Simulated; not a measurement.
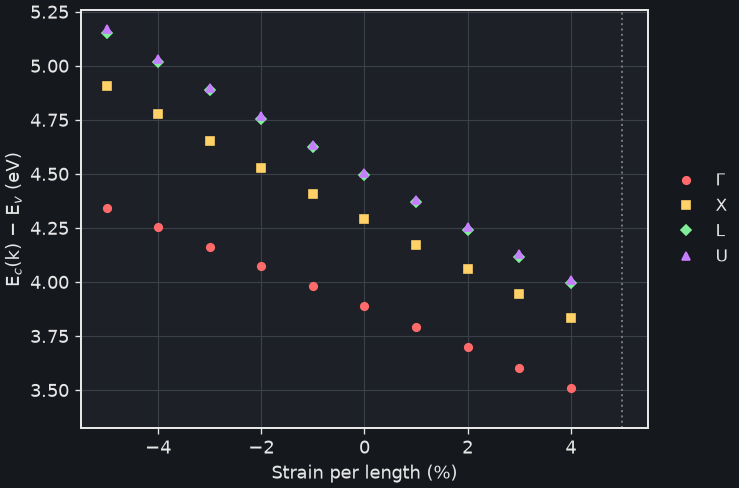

Lowest conduction level at each named k point, counted from the valence-band top at X. The names follow the standardised cell of this lattice; in reduced coordinates of the cell that was run, X is (0.5, 0, 0.5), L is (0.5, 0.5, 0.5) and U is (0.625, 0.25, 0.625). One run is left out (dotted line).

System: fluorite-type ZrO₂, space group Fm-3m, 3 atoms in the primitive cell, relaxed with r2SCAN; unstrained, cubic a = 5.089 Å. All lengths are scaled by the strain listed; symmetry fixes the atoms. Points keep the names and reduced coordinates of the unstrained primitive cell. Computed with an electronic-structure code: r2SCAN, built-in PAW set, no spin polarisation, no spin-orbit coupling, 8×8×8 k mesh, 500 eV cutoff, fixed occupations.

| strain | Γ (eV) | X (eV) | L (eV) | U (eV) |
| --- | --- | --- | --- | --- |
| −5 % | 4.34 | 4.90 | 5.15 | 5.17 |
| −4 % | 4.25 | 4.78 | 5.02 | 5.03 |
| −3 % | 4.16 | 4.65 | 4.89 | 4.90 |
| −2 % | 4.07 | 4.53 | 4.75 | 4.76 |
| −1 % | 3.98 | 4.41 | 4.62 | 4.63 |
| 0 % | 3.89 | 4.29 | 4.50 | 4.51 |
| +1 % | 3.79 | 4.17 | 4.37 | 4.38 |
| +2 % | 3.70 | 4.06 | 4.24 | 4.25 |
| +3 % | 3.60 | 3.95 | 4.12 | 4.13 |
| +4 % | 3.51 | 3.83 | 3.99 | 4.01 |

Estimate the values at +5 %.

Answer. Fits through the other points give 3.42 eV at Γ (a straight line), 3.73 eV at X (a parabola), 3.86 eV at L (a straight line) and 3.87 eV at U (a straight line). The run itself gives 3.41, 3.73, 3.87 and 3.89 eV, within 0.02 eV of the estimates.

The PAW data sets were made with another functional. LDA, GGA and most meta-GGA functionals understate gaps. The usual form of ZrO2 is monoclinic (baddeleyite).

Time and hardware: 11 timed runs behind this (r2SCAN single point; inputs of 3 atoms) took 0.46 to 4.9 s of wall time each (median 1.2 s), on 2 to 4 threads of various AMD EPYC and Intel Xeon processors (where recorded). Launch command of the longest: `dft run input.yaml --threads 2 --pin off --max-ram 2211MiB --backend cpu --events-out ev --progress --plain --runs-dir out`. Some hosts were shared, and the program was a development build.
